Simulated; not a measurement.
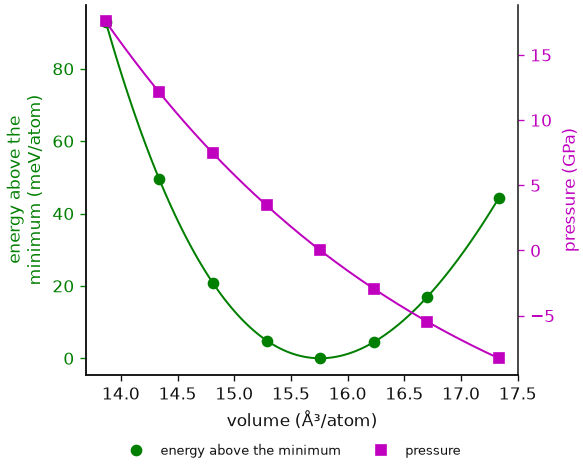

Figure. Energy above the minimum and pressure against volume for TiAl₃, space group Pm-3m (No. 221) (cell built by us, not taken from a database).

A third-order Birch–Murnaghan fit gives V0 = 15.76 Å³/atom, B0 = 106 GPa and B′ = 4.1. The energy above the minimum is 93.0 meV/atom at volume 13.866 Å³/atom and 44.3 meV/atom at 17.333 Å³/atom; the lowest computed point is at volume 15.757 Å³/atom (0.0 meV/atom). The pressure falls from 17.57 GPa at volume 13.866 Å³/atom to −8.27 GPa at 17.333 Å³/atom, and changes sign near 15.76 Å³/atom. The solid is metallic at every point.

Method: third-order Birch-Murnaghan fit to density functional energies at scaled volumes of the given relaxed cell, shape and atoms relaxed at each volume (as far as symmetry leaves them free); energies count from the fitted minimum; plane waves with PAW datasets, Γ-centred k mesh. Level: PBE, no spin polarisation.

- wave cutoff: 420 eV
- k mesh: 12×12×12
- occupations: Gaussian
- smearing width: 0.1 eV

Cell as given: a = 3.980 Å, b = 3.980 Å, c = 3.980 Å, α = 90.00°, β = 90.00°, γ = 90.00°; 4 atoms.

One of the inputs:
```
crystal:
  lattice:
    - [3.9394675425, 0.0, 0.0]
    - [0.0, 3.9394675425, 0.0]
    - [0.0, 0.0, 3.9394675425]
  atoms:
    - { symbol: Ti, position: [0.0, 0.0, 0.0] }
    - { symbol: Al, position: [0.5, 0.0, 0.5] }
    - { symbol: Al, position: [0.0, 0.5, 0.5] }
    - { symbol: Al, position: [0.5, 0.5, 0.0] }
basis:
  ecutwfc: 420
kpoints:
  mp_grid: { grid: [12, 12, 12] }
hamiltonian:
  xc: pbe
scf:
  occupations: { method: gaussian, width: 0.1 }
output:
  forces: true
  stress: true
  eigenvalues: true
```

Run as:
```bash
dft run input.yaml --threads 1 --pin off --max-ram 2560MiB --backend cpu --events-out ev --progress --plain --runs-dir out
```

Wall times with 4 atoms in the input, where recorded: PBE single point (7 runs), 1.8 to 2.7 s each; PBE cell relaxation, 6.5 s. They ran on one thread of AMD EPYC 9R45 (Zen 5). This isn't a like-for-like benchmark. The hosts were shared, and the program was a development build.
